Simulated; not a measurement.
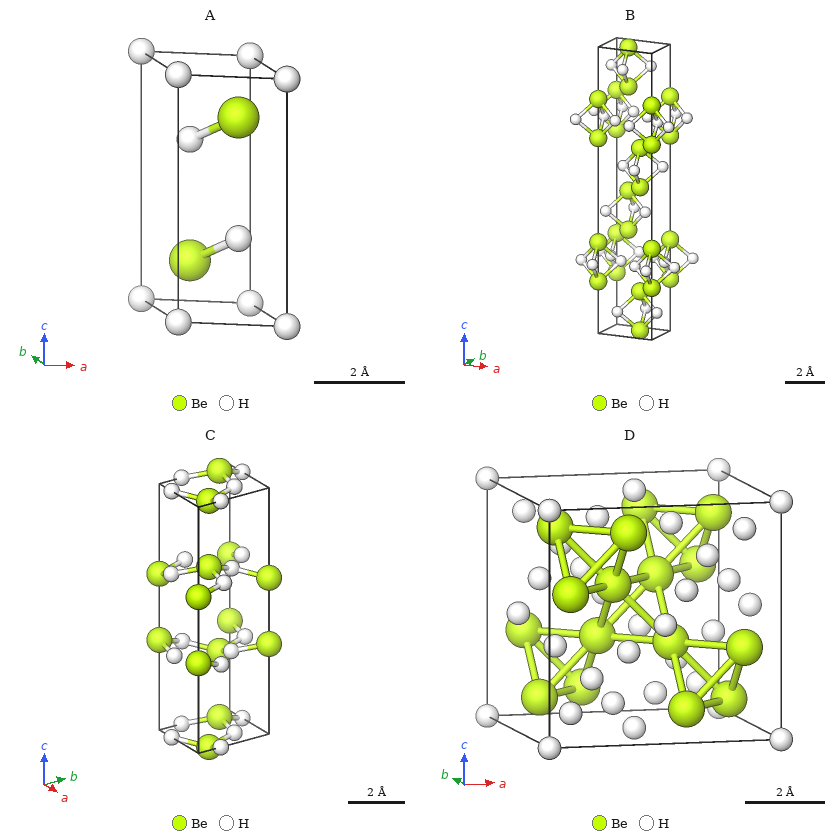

Four structures of Be₂H₃, each relaxed to rest (conventional cells in solid outline, small ones repeated, each panel with its own scale). Method: DFT PBE, scalar-relativistic, plane waves, PAW, without spin polarisation.

What are the structures shown?

Answer. A: 5 atoms a cell on a primitive hexagonal lattice, P-3m1; B: 30 atoms a cell on a rhombohedral (trigonal R) lattice, R-3c; C: 15 atoms a cell on a rhombohedral (trigonal R) lattice, R32; D: 40 atoms a cell on a face-centred cubic lattice, Fd-3m.

Which of these is lowest in energy, and how far above it do the others lie?

Answer. C, then B (+129 meV/atom), A (+165 meV/atom) and D (+599 meV/atom), energies at zero smearing.

Collect the results in a table.

Answer.
| panel | structure | E − E(lowest) (meV/atom) | volume (Å³/atom) | gap (eV) |
| --- | --- | --- | --- | --- |
| C | R32 | 0 | 8.5 | metal |
| B | R-3c | 129 | 6.4 | metal |
| A | P-3m1 | 165 | 6.0 | metal |
| D | Fd-3m | 599 | 5.6 | metal |

Some of these may be structure types tried for this composition rather than known phases, and the most stable form need not be among them. Gaps are taken on the k-mesh, the band path or extra points of each run.

Wall-clock times: PBE cell relaxation (3 runs, 5 to 10 atoms), 11 to 29 s each; PBE single point (10 atoms), 1.8 min. They ran on one thread of various AMD EPYC, Arm Neoverse and Intel Xeon processors. This isn't a like-for-like benchmark. The hosts were shared, and the program was a development build.
